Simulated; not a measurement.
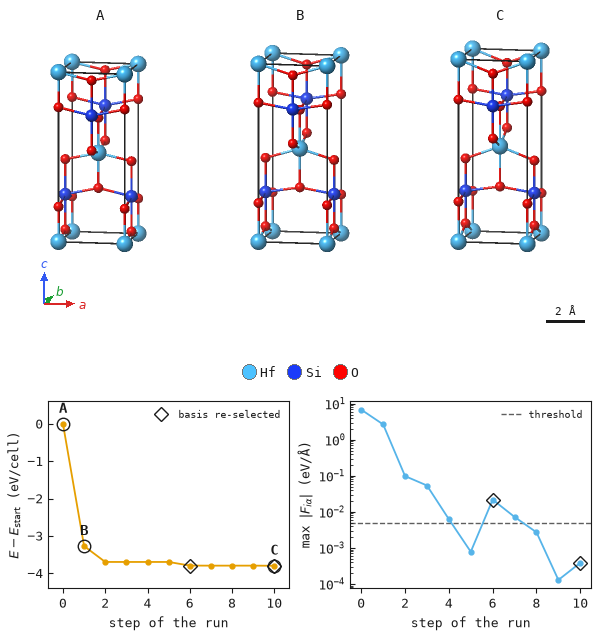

Frames of a relaxation of solid HfSiO4 (built on the anatase host type), marked on the history of the run. The picture is a ball-and-stick view of the conventional cell (2 times the calculation's cell), seen slightly off an axis. Lengths and directions refer to the drawn axes.

Computed with DFT, PBE, plane waves, PAW. Settings: plane-wave cutoff 420 eV; k-point mesh 10 × 10 × 10; occupations fermi dirac; smearing width 0.02 eV; no spin polarisation; cell and atoms relaxed; force threshold 0.005 eV/Å.

What happens along the run?

Answer. The largest moves relative to the cell, 0.29 Å, are those of O atoms. Si and Hf stay in place. The volume changes by +16.4 %, with a = b 3.607 → 3.752 Å (+4.0 %), c 9.169 → 9.861 Å (+7.5 %). Some distances before and after: Hf–O 1.899 → 2.173 Å, Hf–O 1.846 → 2.007 Å, O–Si 1.899 → 1.753 Å, O–Si 1.846 → 1.899 Å. Among the angles between lasting bonds that change: O–Hf–O 155.4° → 138.4°, Hf–O–Hf 155.4° → 138.4°, O–Hf–O 77.7° → 69.2°. The space group stays I-4m2 (No. 119). Over 8 accepted moves (10 points after the start) the energy falls by 3.800 eV per cell of the calculation. Largest force component: 6.8 eV/Å at the start, 0.00039 eV/Å at the end. The pressure goes from 60.48 to 0.01 GPa. The SCF was repeated twice at an unchanged geometry on a basis and grid sized afresh for the cell, which shifted the energy by 96.9 meV per cell of the calculation at most. Cost: 43 s on 4 threads of Arm Neoverse V2, on a shared host, peak memory 0.5 GiB. Energy changes below include the shifts from bases selected anew. From step 0 to 1: O atoms move most (0.15 Å), volume +12.6 %, energy −3.274 eV per cell of the calculation. From step 1 to 10: O atoms move most (0.14 Å), volume +3.3 %, energy −0.526 eV per cell of the calculation.
